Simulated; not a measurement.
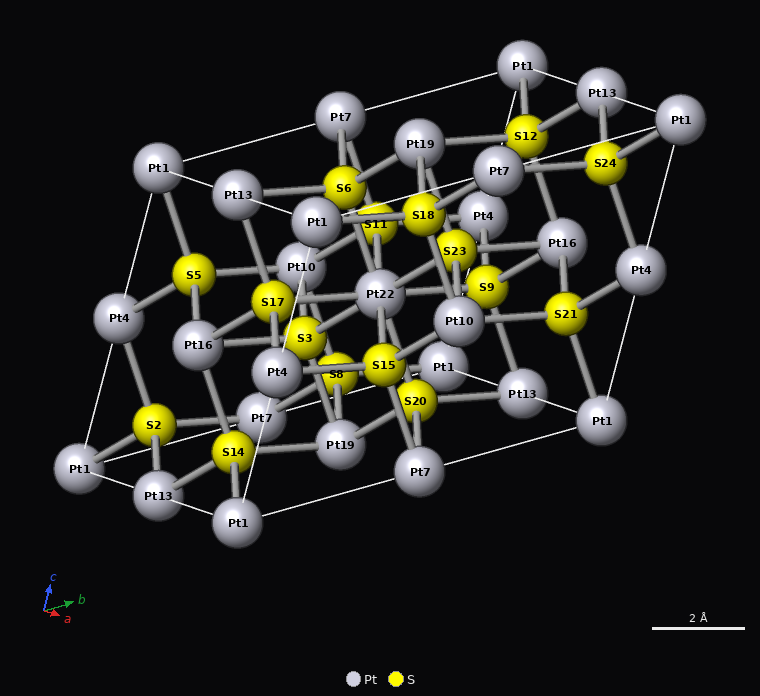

Fig. 1: The starting structure (ball-and-stick view of the cell of the calculation, seen at an oblique angle; atoms are numbered from 1 in the order of the input). An atom can appear more than once, as a periodic image. Near neighbours in the periodic cell (some may lie outside the picture): Pt has 8 S at 2.58 Å; S has 4 Pt at 2.58 Å.

# PtS$_{2}$: molecular dynamics (part 1 of 2)

PtS$_{2}$ (24 atoms in the cell), computed with DFT, PBEsol, plane waves, PAW, no spin polarisation.

The structure was built on a prototype by a generator. The geometry comes from this level: r2SCAN. It belongs to a series of runs on one base structure; here: NVT, Langevin thermostat at 300 K. Figures and captions count atoms from 1; the log counts them from 0 in places.

What the program printed
```
Warning: md: disabling space-group detection — thermal motion breaks the input geometry's symmetry, so no spatial operation reduces the k-mesh or symmetrises the density; time reversal is kept, so that k and −k are solved as one point where they differ and the mesh holds both, and exact exchange and, on two spinor components, a DFT+U term hold to it where the run has them: on two components no moment then forms, and a state that bears one, which a typed moment (crystal.atoms[].spin; refused beside efield: under a hybrid functional) reaches, can lie lower, under hf by electronvolts; crystal.symmetry.detect: false (a key that needs symmetry detection or time reversal refuses this as the deck is read) with time_reversal: false beside it drops time reversal too
Engine: dft, aarch64-unknown-linux-gnu
Pseudopotentials: kind: paw
Pseudopotential: Pt, paw, valence charge 18, recommended cutoff 420 eV (normal), Pt.paw
Pseudopotential: S, paw, valence charge 6, recommended cutoff 420 eV (normal), S.paw
Functional definition: PBEsol
  exchange = pbesol_x
  correlation = pbesol_c
Crystal: 24 atoms, lattice volume = 421.627 Å³
Basis set: ecut = 420 eV, 8291 PW (Γ), exchange–correlation on 120×120×120 points (8 copies of the dense FFT grid, shifted against one another)
Bands: 144, of which v1, the nominal top of the filled ones, is band 120 counted from 1 (119 counted from 0)
Symmetry: 1 space group operations
k-points: 8
Non-local potential: Pt, projectors of the file, l = 0: 3, l = 1: 2, l = 2: 2, l = 3: 1
Non-local potential: S, projectors of the file, l = 0: 2, l = 1: 2, l = 2: 2
PAW form: soft (Blöchl's): semilocal exchange-correlation on the pseudo side does not see the compensation charge
PAW frozen core: Pt, regenerated for the run's functional, and the local potential with it (the file was generated under x = pbe(κ = 0.804, μ = 0.2195149727645171), c = pbe(β = 0.06672455060314922))
PAW frozen core: S, regenerated for the run's functional, and the local potential with it (the file was generated under x = pbe(κ = 0.804, μ = 0.2195149727645171), c = pbe(β = 0.06672455060314922))
PAW one-centre angular grid: Pt, 590 points (default); XC on 64 Gauss nodes
PAW one-centre angular grid: S, 110 points (default); XC on 64 Gauss nodes
Initial density: superposition of atomic densities (neutral atoms: chi_scale 0, normalization atom), corrected by the library's trained network
Initial wavefunctions: pseudopotential atomic-orbital guess
Functional: x = pbesol(κ = 0.804, μ = 0.12345679012345678), c = pbesol(β = 0.046)
SCF iter   1: F=—  HF=-113225.552773 eV  |F-HF|=—  |Δ(HF+E_count)|=         —  Δρ=8.99e-3  dr2=2.56e-1  ethr=1.77e-3  ⟨swp⟩=5.9  Hψ=4104  notcnv=0
preconditioner: auto → LDOS  [insulator: Δε(μ)=0.200 eV  Ē_g=7.629 eV  σ=0.026 eV  W_gap=0.94  n_scr=112 (ndim 8)  ℏωp=24.0 eV  f_vac=0.032  D(μ)=9.66/eV (n_scr^D=58)  ε∞_Penn≈10.9  β→1.0]
SCF iter   2: F=—  HF=-113225.496906 eV  |F-HF|=—  |Δ(HF+E_count)|=   5.59e-2  Δρ=3.41e-3  dr2=3.79e-2  ethr=1.07e-4  ⟨swp⟩=2.0  Hψ=2386  notcnv=0  defer=30
SCF iter   3: F=—  HF=-113225.483308 eV  |F-HF|=—  |Δ(HF+E_count)|=   1.36e-2  Δρ=5.40e-4  dr2=1.23e-3  ethr=1.58e-5  ⟨swp⟩=2.0  Hψ=2243  notcnv=0  defer=30
SCF iter   4: F=—  HF=-113225.483029 eV  |F-HF|=—  |Δ(HF+E_count)|=   2.79e-4  Δρ=5.79e-5  dr2=1.72e-5  ethr=5.13e-7  ⟨swp⟩=2.6  Hψ=2090  notcnv=0  defer=30
SCF iter   5: F=—  HF=-113225.483813 eV  |F-HF|=—  |Δ(HF+E_count)|=   7.84e-4  Δρ=9.19e-6  dr2=4.21e-7  ethr=7.15e-9  ⟨swp⟩=2.0  Hψ=1835  notcnv=0  defer=30
SCF iter   6: F=—  HF=-113225.483813 eV  |F-HF|=—  |Δ(HF+E_count)|=   3.38e-7  Δρ=5.69e-6  dr2=4.39e-7  ethr=1.00e-11  ⟨swp⟩=5.1  Hψ=4584  notcnv=0
SCF iter   7: F=-113225.483813 eV  HF=-113225.483813 eV  |F-HF|=5.82e-10  |Δ(HF+E_count)|=   9.75e-8  Δρ=5.61e-7  dr2=9.05e-10  ethr=1.00e-11  ⟨swp⟩=3.0  Hψ=4532  notcnv=0
SCF 1 converged in 7 iterations: F = -113225.483813 eV  dr2 = 9.05e-10
  greatest PAW one-centre occupation: 1.000 electrons in one spin orbital (limit 2), on the Pt atom at site 18 (counted from 0), in its partial waves of l = 0
md step     0: t =     0.00 fs  T =   287.5 K  F+E_penalty+E_count = -113225.48381311 eV  E_kin = 0.891894 eV  (7 SCF iters)
Initial density: handed on by an earlier stage of this run
Initial wavefunctions: those handed on with the density
iter 1 solved again at ethr=1.65e-6 eV; its pass at ethr=3.10e-3 eV (dr2=3.96e-3 eV) is discarded
SCF iter   1: F=—  HF=-113225.482057 eV  |F-HF|=—  |Δ(HF+E_count)|=         —  Δρ=8.82e-4  dr2=3.22e-3  ethr=1.65e-6  ⟨swp⟩=4.0  Hψ=5191  notcnv=0
preconditioner: auto → LDOS  [insulator: Δε(μ)=0.162 eV  Ē_g=7.604 eV  σ=0.026 eV  W_gap=0.90  n_scr=112 (ndim 8)  ℏωp=24.0 eV  f_vac=0.026  D(μ)=10.19/eV (n_scr^D=58)  ε∞_Penn≈11.0  β→1.0]
SCF iter   2: F=—  HF=-113225.481722 eV  |F-HF|=—  |Δ(HF+E_count)|=   3.35e-4  Δρ=3.23e-4  dr2=8.75e-4  ethr=1.34e-6  ⟨swp⟩=2.8  Hψ=1973  notcnv=0
SCF iter   3: F=—  HF=-113225.481584 eV  |F-HF|=—  |Δ(HF+E_count)|=   1.38e-4  Δρ=7.19e-5  dr2=6.20e-5  ethr=3.64e-7  ⟨swp⟩=2.0  Hψ=1723  notcnv=0
SCF iter   4: F=—  HF=-113225.481581 eV  |F-HF|=—  |Δ(HF+E_count)|=   3.15e-6  Δρ=1.71e-5  dr2=1.33e-6  ethr=2.58e-8  ⟨swp⟩=2.0  Hψ=1727  notcnv=0
SCF iter   5: F=—  HF=-113225.482377 eV  |F-HF|=—  |Δ(HF+E_count)|=   7.96e-4  Δρ=3.94e-6  dr2=6.56e-8  ethr=5.56e-10  ⟨swp⟩=2.0  Hψ=1914  notcnv=0
SCF iter   6: F=-113225.482377 eV  HF=-113225.482377 eV  |F-HF|=1.27e-9  |Δ(HF+E_count)|=   5.49e-9  Δρ=1.10e-6  dr2=5.76e-9  ethr=1.00e-11  ⟨swp⟩=4.0  Hψ=3702  notcnv=0
SCF 2 converged in 6 iterations: F = -113225.482377 eV  dr2 = 5.76e-9
  greatest PAW one-centre occupation: 1.000 electrons in one spin orbital (limit 2), on the Pt atom at site 21 (counted from 0), in its partial waves of l = 0
md step     1: t =     1.50 fs  T =   283.0 K  F+E_penalty+E_count = -113225.48237672 eV  E_kin = 0.877965 eV  (6 SCF iters)
[... from here on the SCF iterations and repeated set-up lines of each step are left out, up to the last step ...]
SCF 3 converged in 6 iterations: F = -113225.478059 eV  dr2 = 8.44e-9
md step     2: t =     3.00 fs  T =   307.8 K  F+E_penalty+E_count = -113225.47805912 eV  E_kin = 0.954802 eV  (6 SCF iters)
SCF 4 converged in 6 iterations: F = -113225.470629 eV  dr2 = 1.58e-8
md step     3: t =     4.50 fs  T =   319.4 K  F+E_penalty+E_count = -113225.47062904 eV  E_kin = 0.990773 eV  (6 SCF iters)
SCF 5 converged in 7 iterations: F = -113225.459804 eV  dr2 = 1.98e-9
md step     4: t =     6.00 fs  T =   334.7 K  F+E_penalty+E_count = -113225.45980441 eV  E_kin = 1.038345 eV  (7 SCF iters)
SCF 6 converged in 5 iterations: F = -113225.445738 eV  dr2 = 4.65e-9
md step     5: t =     7.50 fs  T =   330.4 K  F+E_penalty+E_count = -113225.44573805 eV  E_kin = 1.024891 eV  (5 SCF iters)
SCF 7 converged in 5 iterations: F = -113225.428182 eV  dr2 = 4.85e-9
md step     6: t =     9.00 fs  T =   353.5 K  F+E_penalty+E_count = -113225.42818201 eV  E_kin = 1.096549 eV  (5 SCF iters)
SCF 8 converged in 5 iterations: F = -113225.407179 eV  dr2 = 6.58e-9
md step     7: t =    10.50 fs  T =   333.5 K  F+E_penalty+E_count = -113225.40717895 eV  E_kin = 1.034463 eV  (5 SCF iters)
SCF 9 converged in 5 iterations: F = -113225.383378 eV  dr2 = 6.39e-9
md step     8: t =    12.00 fs  T =   349.0 K  F+E_penalty+E_count = -113225.38337836 eV  E_kin = 1.082643 eV  (5 SCF iters)
SCF 10 converged in 5 iterations: F = -113225.356010 eV  dr2 = 1.91e-8
md step     9: t =    13.50 fs  T =   368.3 K  F+E_penalty+E_count = -113225.35600956 eV  E_kin = 1.142634 eV  (5 SCF iters)
SCF 11 converged in 8 iterations: F = -113225.325588 eV  dr2 = 9.27e-9
md step    10: t =    15.00 fs  T =   356.9 K  F+E_penalty+E_count = -113225.32558814 eV  E_kin = 1.107250 eV  (8 SCF iters)
SCF 12 converged in 6 iterations: F = -113225.293923 eV  dr2 = 5.35e-9
md step    11: t =    16.50 fs  T =   331.5 K  F+E_penalty+E_count = -113225.29392315 eV  E_kin = 1.028413 eV  (6 SCF iters)
SCF 13 converged in 6 iterations: F = -113225.261666 eV  dr2 = 6.44e-9
md step    12: t =    18.00 fs  T =   327.8 K  F+E_penalty+E_count = -113225.26166600 eV  E_kin = 1.016885 eV  (6 SCF iters)
SCF 14 converged in 5 iterations: F = -113225.229084 eV  dr2 = 2.25e-8
md step    13: t =    19.50 fs  T =   321.8 K  F+E_penalty+E_count = -113225.22908402 eV  E_kin = 0.998410 eV  (5 SCF iters)
SCF 15 converged in 6 iterations: F = -113225.197416 eV  dr2 = 5.38e-9
md step    14: t =    21.00 fs  T =   291.6 K  F+E_penalty+E_count = -113225.19741626 eV  E_kin = 0.904704 eV  (6 SCF iters)
SCF 16 converged in 6 iterations: F = -113225.166964 eV  dr2 = 7.81e-9
md step    15: t =    22.50 fs  T =   287.4 K  F+E_penalty+E_count = -113225.16696431 eV  E_kin = 0.891717 eV  (6 SCF iters)
SCF 17 converged in 6 iterations: F = -113225.137133 eV  dr2 = 4.33e-9
md step    16: t =    24.00 fs  T =   280.3 K  F+E_penalty+E_count = -113225.13713333 eV  E_kin = 0.869577 eV  (6 SCF iters)
SCF 18 converged in 6 iterations: F = -113225.108268 eV  dr2 = 7.14e-9
md step    17: t =    25.50 fs  T =   280.4 K  F+E_penalty+E_count = -113225.10826755 eV  E_kin = 0.870010 eV  (6 SCF iters)
SCF 19 converged in 6 iterations: F = -113225.080028 eV  dr2 = 6.87e-9
md step    18: t =    27.00 fs  T =   273.8 K  F+E_penalty+E_count = -113225.08002825 eV  E_kin = 0.849295 eV  (6 SCF iters)
SCF 20 converged in 6 iterations: F = -113225.052078 eV  dr2 = 1.23e-8
md step    19: t =    28.50 fs  T =   278.3 K  F+E_penalty+E_count = -113225.05207824 eV  E_kin = 0.863408 eV  (6 SCF iters)
iter 1 solved again at ethr=2.09e-6 eV; its pass at ethr=3.10e-3 eV (dr2=5.01e-3 eV) is discarded
SCF iter   1: F=—  HF=-113225.025443 eV  |F-HF|=—  |Δ(HF+E_count)|=         —  Δρ=8.95e-4  dr2=4.63e-3  ethr=2.09e-6  ⟨swp⟩=2.6  Hψ=4702  notcnv=0
preconditioner: auto → LDOS  [metal: Δε(μ)=0.022 eV  Ē_g=7.649 eV  σ=0.026 eV  W_gap=0.21  n_scr=112 (ndim 8)  ℏωp=24.0 eV  f_vac=0.027  D(μ)=18.46/eV (n_scr^D=168)  β→1.0]
SCF iter   2: F=—  HF=-113225.025044 eV  |F-HF|=—  |Δ(HF+E_count)|=   3.99e-4  Δρ=3.41e-4  dr2=4.31e-4  ethr=1.93e-6  ⟨swp⟩=2.8  Hψ=1756  notcnv=0
SCF iter   3: F=—  HF=-113225.024960 eV  |F-HF|=—  |Δ(HF+E_count)|=   8.45e-5  Δρ=1.32e-4  dr2=2.12e-4  ethr=1.80e-7  ⟨swp⟩=2.0  Hψ=1921  notcnv=0
SCF iter   4: F=—  HF=-113225.024920 eV  |F-HF|=—  |Δ(HF+E_count)|=   3.94e-5  Δρ=6.72e-5  dr2=3.96e-5  ethr=8.85e-8  ⟨swp⟩=2.0  Hψ=1732  notcnv=0
SCF iter   5: F=—  HF=-113225.024877 eV  |F-HF|=—  |Δ(HF+E_count)|=   4.37e-5  Δρ=1.98e-5  dr2=4.47e-6  ethr=1.65e-8  ⟨swp⟩=1.0  Hψ=1152  notcnv=0
SCF iter   6: F=—  HF=-113225.025647 eV  |F-HF|=—  |Δ(HF+E_count)|=   7.70e-4  Δρ=6.82e-6  dr2=4.40e-7  ethr=1.86e-9  ⟨swp⟩=2.6  Hψ=1742  notcnv=0
SCF iter   7: F=—  HF=-113225.025647 eV  |F-HF|=—  |Δ(HF+E_count)|=   5.08e-8  Δρ=2.95e-6  dr2=7.96e-8  ethr=1.83e-10  ⟨swp⟩=1.1  Hψ=1153  notcnv=0
SCF iter   8: F=-113225.025647 eV  HF=-113225.025647 eV  |F-HF|=1.04e-8  |Δ(HF+E_count)|=   1.02e-8  Δρ=1.27e-6  dr2=1.23e-8  ethr=1.00e-11  ⟨swp⟩=4.0  Hψ=3600  notcnv=0
SCF 21 converged in 8 iterations: F = -113225.025647 eV  dr2 = 1.23e-8
md step    20: t =    30.00 fs  T =   284.2 K  F+E_penalty+E_count = -113225.02564656 eV  E_kin = 0.881722 eV  (8 SCF iters)
```

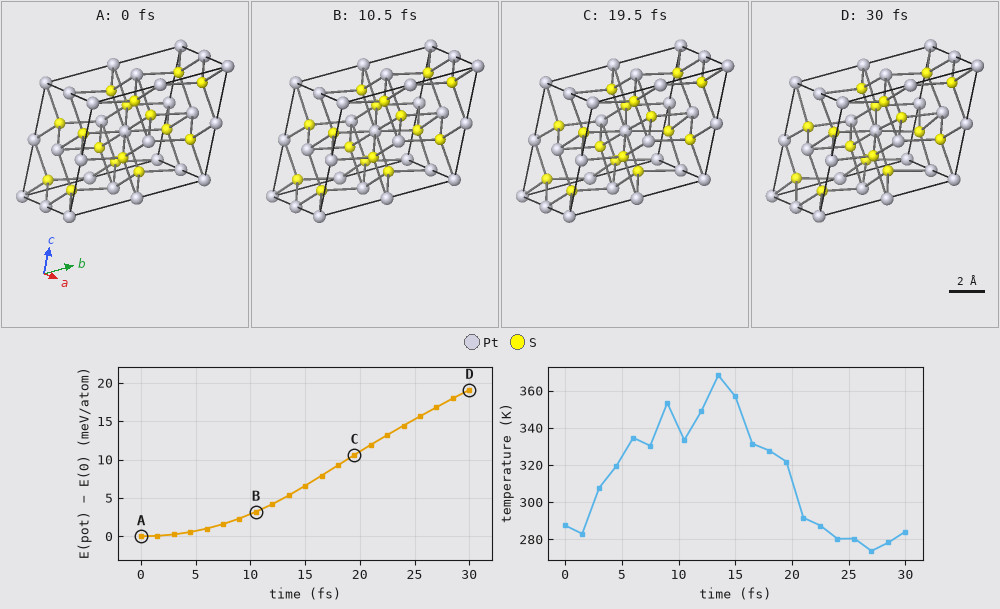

Fig. 2: Frames of the molecular dynamics (ball-and-stick, reduced simulation cell, seen slightly off an axis) above the curves, on which the letters mark them. The trajectory kept here has 21 frames over 30 fs. The temperature starts at 288 K, ranges from 274 to 368 K and averages 301 K over the second half. The potential energy ends 19.1 meV/atom above its first value. With the common drift removed, the root-mean-square displacement is 0.12 Å, and S5 has moved furthest (0.24 Å).

Timing: the PBEsol dynamics run behind this (24 atoms in its input) needed 2.1 min of wall time on 4 threads of Arm Neoverse V2, with a peak memory of 1.9 GiB. The command was `dft run input.yaml --threads 4 --pin off --max-ram 3686MiB --backend cpu --events-out ev --progress --plain --runs-dir out`. The host was shared, so the time is rough. The program was a development build.
